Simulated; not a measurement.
# Co (P6_3/mmc): relaxations under a series of pressures in Python

How does Co (P6_3/mmc) give way under pressure? The task is relaxations under a series of pressures, for Co (P6_3/mmc).

Program: an electronic-structure code, driven from Python. Level of theory: DFT PBE, plane waves, PAW. These are calculated values, not measurements.

**Measured values to compare with.**

A printed reference work, data compilation reports, for a bulk crystal of Co at 293.15 K: lattice constant a 2.5071 Å.

How close the calculation comes is told below.

### Step 1. The structure

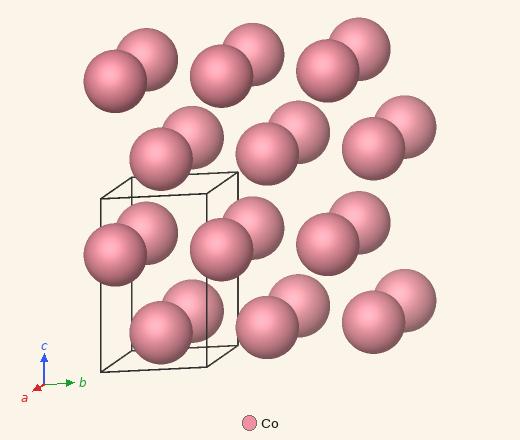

The structure that the script starts from, seen slightly off an axis (cobalt pink). 2×3×2 cells are drawn. Atoms on cell faces are repeated.

The script holds or builds the structure itself.

### Step 2. Script

co_compress.py reads:

```python
'''Cell of Co under pressure.'''

import dft as az
import numpy as np
import pandas as pd

def edges_and_angles(cell):
    cell = np.asarray(cell)
    a, b, c = np.linalg.norm(cell, axis=1)
    cosines = cell[1] @ cell[2] / (b * c), cell[0] @ cell[2] / (a * c), cell[0] @ cell[1] / (a * b)
    return (a, b, c, *np.degrees(np.arccos(cosines)))


def main() -> None:
    lattice = az.Lattice.of(
        (2.5074, 0.0, 0.0),
        (-1.2537, 2.171472, 0.0),
        (0.0, 0.0, 4.0699),
    )
    sites = [
        ('Co', (1 / 3, 2 / 3, 0.25), 1.8),
        ('Co', (2 / 3, 1 / 3, 0.75), -1.8),
    ]
    cell = az.Crystal(lattice=lattice)
    for symbol, position, moment in sites:
        cell = cell.atom(symbol, position, moment=moment or None)

    calc = (
        cell.calculation()
        .kpoints(15, 15, 8)
        .basis(21 * az.Ha)
        .functional('pbe')
        .spin(az.SpinTreatment.COLLINEAR)
        .occupations(az.OccupationsMethod.FERMI_DIRAC, width=0.05)
    )

    # H = F + PV, with 1 GPa A^3 = 1/160.21766 eV
    rows = []
    for pressure in [0, 10, 20, 30, 40]:
        result = calc.relax(cell=True, pressure=pressure, force_tolerance=0.01).run()
        cell = result.lattice.cell_ang
        n_atoms = len(result.lattice.sites)
        volume = abs(np.linalg.det(cell)) / n_atoms
        enthalpy = result.report['free_energy_ev'] / n_atoms + pressure * volume / 160.21766
        rows.append((pressure, volume, enthalpy, *edges_and_angles(cell)))
        print(f'{pressure} GPa done: {volume:.4f} A^3/atom')

    table = pd.DataFrame(rows, columns=['P_GPa', 'V_A3_atom', 'H_eV_atom', 'a', 'b', 'c', 'alpha', 'beta', 'gamma'])
    print(table.round(4).to_string(index=False))
    p, v = np.array([row[0] for row in rows], float), np.array([row[1] for row in rows])
    print('mean bulk modulus between rows (GPa):', np.round(-np.diff(p) / np.diff(np.log(v)), 1))


if __name__ == '__main__':
    main()
```

### Step 3. Launch

The run is started by

```bash
python co_compress.py
```

Log:

```text
RunWarning: the starting moments were not kept: 1 of 2 ended reversed and 1 kept their direction, counting a site from 0.1 μB. The largest reversed, site 0 (counted from 0, in the order of the report's site_moments_mub), started with +1.8 μB and closes at -1.7e0 μB in its sphere. The starting moments cancel, and the net magnetisation is 3.3e0 μB in size, over 0.1 of its absolute magnetisation of [...]
0 GPa done: 10.8711 A^3/atom
10 GPa done: 10.4199 A^3/atom
20 GPa done: 10.0520 A^3/atom
30 GPa done: 9.7455 A^3/atom
40 GPa done: 9.4825 A^3/atom
 P_GPa  V_A3_atom  H_eV_atom      a      b      c  alpha  beta  gamma
     0    10.8711 -5126.1604 2.4944 2.4944 4.0350   90.0  90.0  120.0
    10    10.4199 -5125.4965 2.4605 2.4605 3.9749   90.0  90.0  120.0
    20    10.0520 -5124.8579 2.4319 2.4319 3.9253   90.0  90.0  120.0
    30     9.7455 -5124.2404 2.4068 2.4068 3.8854   90.0  90.0  120.0
    40     9.4825 -5123.6405 2.3847 2.3847 3.8509   90.0  90.0  120.0
mean bulk modulus between rows (GPa): [235.9 278.2 323.  365.6]
```

(Warnings from the package without file and line, shortened, repeats left out.)

It took 11 min on 1 thread of Intel Xeon Platinum 8259CL at 2.50GHz (Skylake/Cascade Lake), shared host; peak memory 0.67 GiB.

### Step 4. Run by run

From the records of these 5 runs:

| run | pressure asked (GPa) | energy from run 1 (meV/atom) | final volume (Å³/atom) | pressure (GPa) | moment (μB/cell) | SCF cycles in all | CPU time (s) |
| --- | --- | --- | --- | --- | --- | --- | --- |
| 1 | 0 | 0.00 | 10.87 | 0.00 | -3.26 | 54 | 120 |
| 2 | 10 | 13.57 | 10.42 | 10.01 | -3.20 | 66 | 140 |
| 3 | 20 | 47.67 | 10.05 | 20.01 | -3.13 | 67 | 140 |
| 4 | 30 | 95.25 | 9.75 | 30.02 | -3.07 | 66 | 150 |
| 5 | 40 | 152.53 | 9.48 | 40.02 | -3.02 | 70 | 140 |

Energies are free energies F = E - TS of the smeared occupations. 

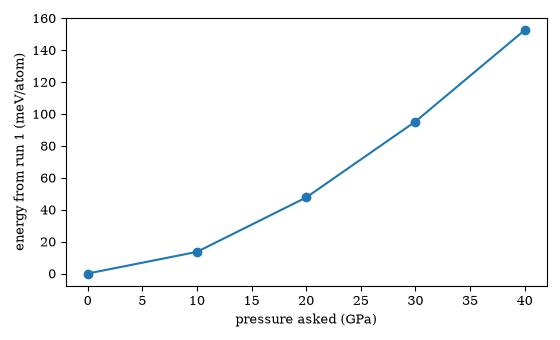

Energy against pressure asked; lines join the points.

### Step 5. How the relaxation of run 1 went

The steps of the relaxation:

```
step  E - E(step 1) (eV/cell)  largest force component (eV/Å)  pressure (GPa)  volume (Å³)
   1                   0.0000                          0.0000           -3.92        22.16
   2                  -0.0043                          0.0000           -1.77        21.93
   3                  -0.0054                          0.0000            0.06        21.74
   4                  -0.0054                          0.0000            0.00        21.74
   5                  -0.0053                          0.0000            0.00        21.74
```

Step 1 is the start. Step 5 repeats the geometry before it on a plane-wave basis chosen anew for that cell, so its energy need not be comparable with the rows above.

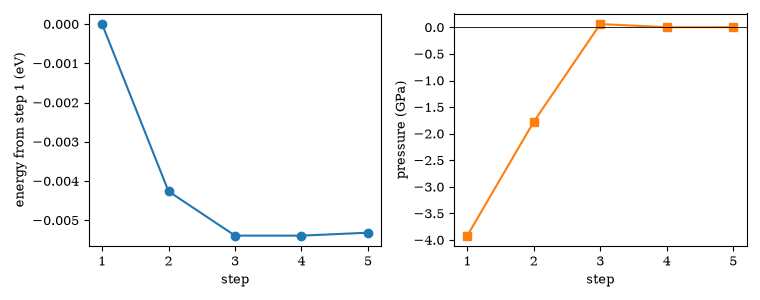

Energy and pressure along the relaxation.

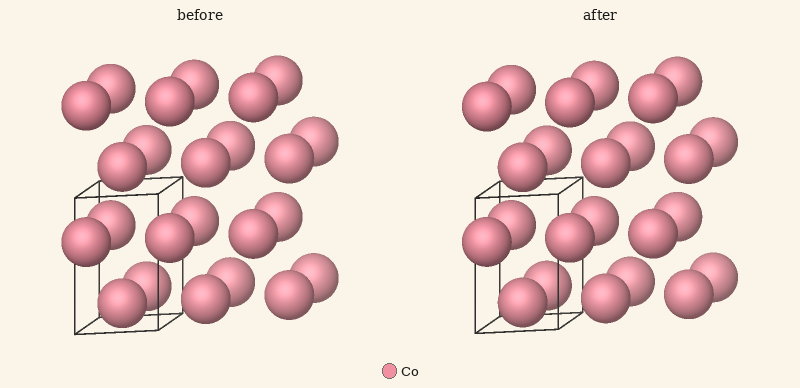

The structure before (left) and after (right) the relaxation, drawn at the same scale. The change is too small to see at this scale.

«Before» is this run's own start.

|  | before | after | change |
| --- | --- | --- | --- |
| a (Å) | 2.507 | 2.494 | -0.5 % |
| b (Å) | 2.507 | 2.494 | -0.5 % |
| c (Å) | 4.070 | 4.035 | -0.9 % |
| volume (Å³/atom) | 11.08 | 10.87 | -1.9 % |
| shortest distance (Å) | 2.497 | 2.479 | -0.7 % |
| space group (0.01 Å) | P6_3/mmc | P6_3/mmc | same |

### Step 6. How the relaxation of run 5 went

Step by step:

```
step  energy from step 1 (eV/cell)  largest force component (eV/Å)  pressure (GPa)  volume (Å³)
   1                        0.0000                          0.0000           -3.92        22.16
   2                        0.1584                          0.0000           27.41        19.64
   3                        0.3474                          0.0000           43.88        18.78
   4                        0.2964                          0.0000           39.79        18.98
   5                        0.2990                          0.0000           40.00        18.97
   6                        0.2997                          0.0000           40.02        18.97
```

Step 1 is the start. Step 6 repeats the geometry before it on a plane-wave basis chosen anew for that cell, so its energy need not be comparable with the rows above.

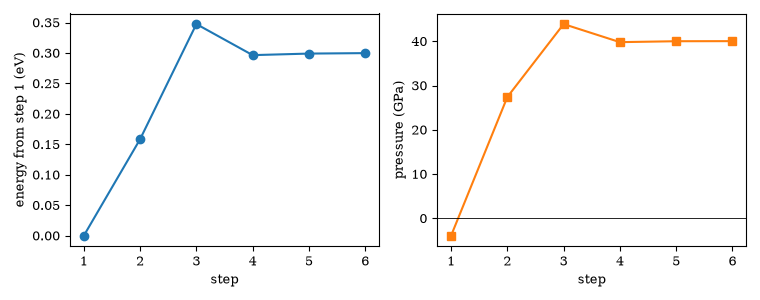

Energy and pressure along the relaxation.

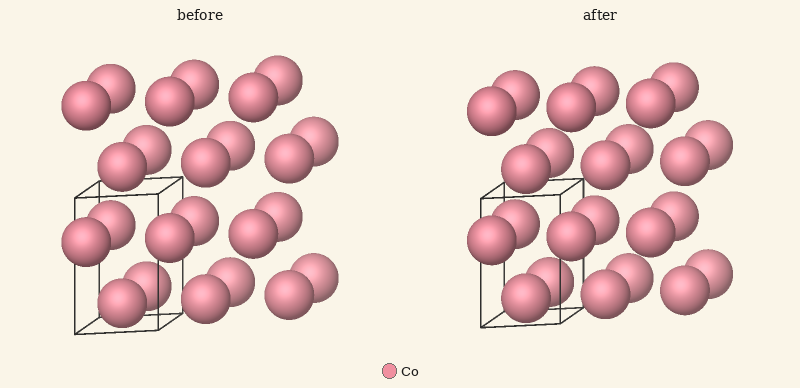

Before and after, at one scale.

«Before» is this run's own start.

|  | before | after | change |
| --- | --- | --- | --- |
| a (Å) | 2.507 | 2.385 | -4.9 % |
| b (Å) | 2.507 | 2.385 | -4.9 % |
| c (Å) | 4.070 | 3.851 | -5.4 % |
| volume (Å³/atom) | 11.08 | 9.48 | -14.4 % |
| shortest distance (Å) | 2.497 | 2.367 | -5.2 % |
| space group (0.01 Å) | P6_3/mmc | P6_3/mmc | same |

Under a set pressure the enthalpy E + pV is minimised, so E itself may rise.

### Step 7. Results

| quantity | value |
| --- | --- |
| bulk modulus between neighbouring pressures | 235.9 to 365.6 GPa |
| runs compared | 5 |
| range of energy | 152.53 meV/atom |

The crystal stiffens as it is compressed. The volume falls from 10.87 Å³ an atom at 0 GPa to 9.48 at 40 GPa, by 12.8 %. Between 0 and 10 GPa, -V dP/dV is about 236 GPa, a mean over that step. A measured lattice constant a of Co is 2.5071 Å (293.15 K; a printed reference work, data compilation); the calculated 2.494 Å misses it by -0.5 %. That is the cell relaxed with PBE, without thermal expansion or zero-point motion. In run 1, over 3 moves the cell shrank by 1.9 % in volume, and the space group stayed P6_3/mmc. In run 5, over 4 moves the cell shrank by 14.4 % in volume under the 40 GPa asked, and the space group stayed P6_3/mmc. Caveats:
- The SCF didn't keep the moments it started from (some shrank, vanished or turned); what is printed is the state reached.
- At a fixed pressure a relaxation lowers the enthalpy F + PV, while F alone can rise.
- Symmetry holds the cell in this phase, so another phase that may be stable under pressure is not reached. The starting moments were not kept in at least one run, so it stands on a weaker or other magnetic state than the one typed.
